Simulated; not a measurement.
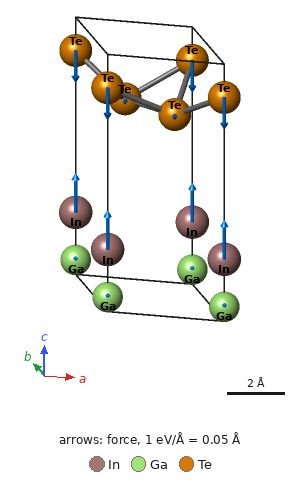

Starting geometry of solid InGaTe₃ (a generated structure, set up in P6mm) (coarse preliminary run) with the computed forces as blue arrows. Style: ball-and-stick. Shown: the cell of the calculation, slightly off an axis.

Method: DFT PBE, scalar-relativistic, plane waves, PAW. Settings: plane-wave cutoff 420 eV; k-point mesh 6 × 6 × 2; occupations gaussian; smearing width 0.1 eV; no spin polarisation; cell and atoms relaxed; force threshold 0.04 eV/Å; at most 70 steps.

Q: Is this structure relaxed? If not, where do the atoms go?

A: It isn't relaxed: the largest force vector, on the In atom, is 29.30 eV/Å. The final displacements follow the starting forces only in part (cosine between the two patterns 0.55). Over 17 accepted moves (19 points after the start) the energy falls by 24.606 eV per cell of the calculation. Largest force component: 29 eV/Å at the start, 0.023 eV/Å at the end. The pressure goes from 74.52 to −0.05 GPa. The SCF was repeated twice at an unchanged geometry on a basis and grid sized afresh for the cell, which shifted the energy by 0.221 eV per cell of the calculation at most. The atom that moves furthest relative to the cell is the In atom (1.95 Å along +c). By element the largest moves are In 1.95 Å, Te 1.58 Å, Ga 0.94 Å. The drawn cell changes as follows: a = b 4.246 → 5.346 Å (+25.9 %), c 9.556 → 9.170 Å (−4.0 %); the volume changes by +52.1 %. Among the contacts that change: In–Te 5.388 → 3.268 Å, Te–Te 2.736 → 4.309 Å, In–Te 3.543 → 5.090 Å, Ga–In 1.767 → 2.708 Å. Bonds break: Te–Te (2.74 → 4.31 Å). The space group stays P6mm (No. 183). Cost: 79 s on 1 thread of AMD EPYC 9R45 96-Core Processor (Zen 5), with other jobs on the host, peak memory 0.56 GiB.
